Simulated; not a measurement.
Mg2ZnO3

Input file:

```
crystal:
  lattice:
    - [-1.6372147, 1.6372147, 6.8576536]
    - [1.6372147, -1.6372147, 6.8576536]
    - [1.6372147, 1.6372147, -6.8576536]
  atoms:
    - { symbol: Mg, position: [0.666303, 0.666303, 0.0] }
    - { symbol: Mg, position: [0.333697, 0.333697, 0.0] }
    - { symbol: Zn, position: [0.0, 0.0, 0.0] }
    - { symbol: O, position: [0.584521, 0.084521, 0.5] }
    - { symbol: O, position: [0.25, 0.75, 0.5] }
    - { symbol: O, position: [0.915479, 0.415479, 0.5] }
basis:
  ecutwfc: 420
kpoints:
  mp_grid: { grid: [12, 12, 12] }
hamiltonian:
  xc: pbe
scf:
  occupations: { method: gaussian, width: 0.02 }
output:
  forces: true
  stress: true
  eigenvalues: true
  write_density: true
  write_potential: true
  elf: true
  volumetric_format: npy
relax:
  adjacent_minimum: "off"
  f_tol: 0.01
  max_steps: 80
  cell: { stress_tol: 0.05 }
```

Run with:

```sh
dft run input.yaml --threads 4 --pin off --max-ram 8192MiB --backend cpu --events-out ev --progress --plain --runs-dir out
```

Below, planes, directions and counts refer to the conventional cell (a = 3.27 Å, b = 3.27 Å, c = 13.72 Å, α = 90.00°, β = 90.00°, γ = 90.00°).

Space group I-4m2; a structure generated by program, which may or may not match a known phase.

Level of theory: DFT PBE, scalar-relativistic, plane waves, PAW.

The density is the valence pseudo-density of a PAW calculation; it isn't the true density close to the nuclei.

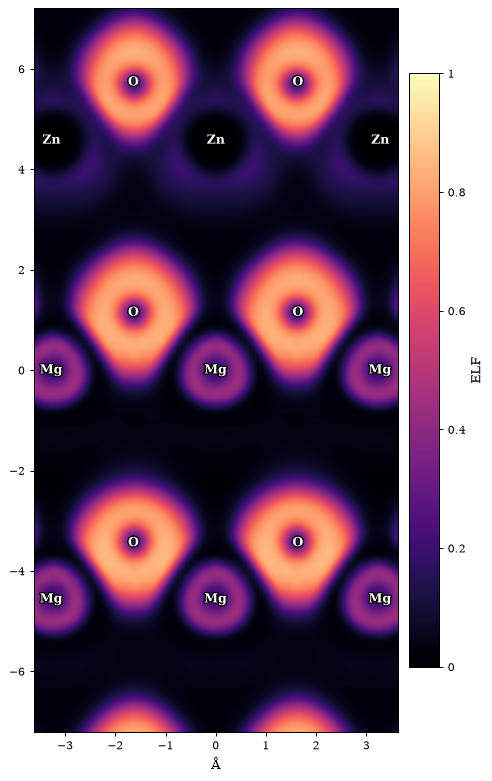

Figure 1. Electron localisation function on the (100) plane of the conventional cell.

### What do the fields say about this system?

The section cuts through Mg, Zn and O sites. Mg–O (1.98 Å): the ELF peaks at about 0.85 in the valence shell of O, 0.7 Å from its nucleus, and is about 0.35 at the midpoint: a closed-shell, largely ionic contact. Zn–O (2.01 Å): the ELF peaks at about 0.80 in the valence shell of O, 0.6 Å from its nucleus, and is about 0.25 at the midpoint (no shared electron pair shows on this line).

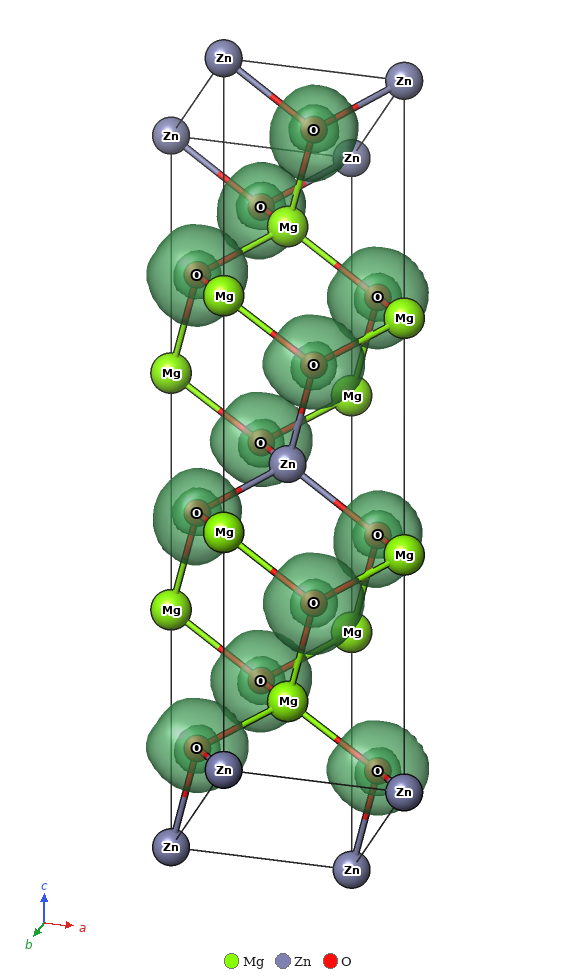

Figure 2. Isosurface of the electron localisation function at 0.75 (green), seen at an oblique angle. Core shells and regions of very low density are left out. Sticks mark near contacts.

### Where are the electrons localised?

At this value the surface marks out six regions wrapped around O (the valence shell of each), counted in one cell of 12 atoms. Any copies at cell faces, edges or corners count once.

### Does the calculation make it a metal, or give it a gap?

It is gapped, with a Kohn–Sham gap of 2.2 eV on the k-point mesh (the band edges may lie off the mesh, which would make the gap smaller).

Time and hardware: the PBE cell relaxation behind this (6 atoms in its input) took 15 s of wall time on 4 threads of Intel Xeon Platinum 8488C (Sapphire Rapids), with a peak memory of 0.65 GiB. The host was shared with other jobs. The program was a development build.
